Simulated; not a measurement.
TiSi2 (P6/mmm, No. 191): coordinates from a relaxation with DFT, PAW plane waves, lda; the starting structure was generated, so it need not be a known form of this composition.

Space group P6/mmm (No. 191). a = 4.321 Å, b = 4.321 Å, c = 2.503 Å, α = 90.00°, β = 90.00°, γ = 120.00°
```tsv
atom	site	symmetry	x	y	z
Ti	1a	6/mmm	0.0000	0.0000	0.0000
Si	2d	-6m2	0.3333	0.6667	0.5000
```

What will a Z-contrast image along [102] show? Simulation: incoherent imaging, intensity Z^1.7 per atom, probe width 0.63 Å, thin sample. The probe carries 25 % of its weight in a tail 2.5 times as wide. The display is stretched by a gamma of 0.65; percentages refer to the linear signal.

The columns repeat on a rectangular net of 1.64 × 3.74 Å (plane group p2mm). The brightest columns hold 1 Ti per repeat; in falling brightness follow 1 Si (about 45 %). Brightness is counted from the darkest point of the image. The shortest distance between visible columns is 1.25 Å in projection (between Si columns). Along the beam the structure repeats every 6.61 Å (by the cell; the image doesn't show it).

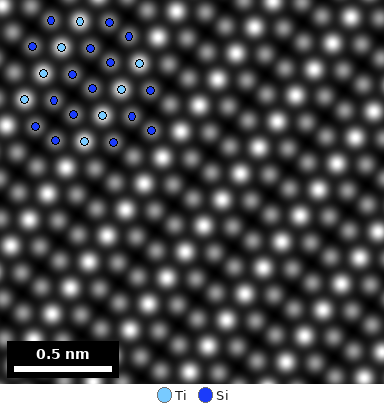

The simulated image, with the columns of the model marked in one corner.

Run time: the run behind this (3 atoms in its input) took 48 s on 2 threads of Arm Neoverse N1. The command was `dft run input.yaml --threads 2 --pin off --max-ram 3584MiB --backend cpu --events-out ev --progress --plain --runs-dir out`. The host was shared, so the time is rough. The program was a development build.
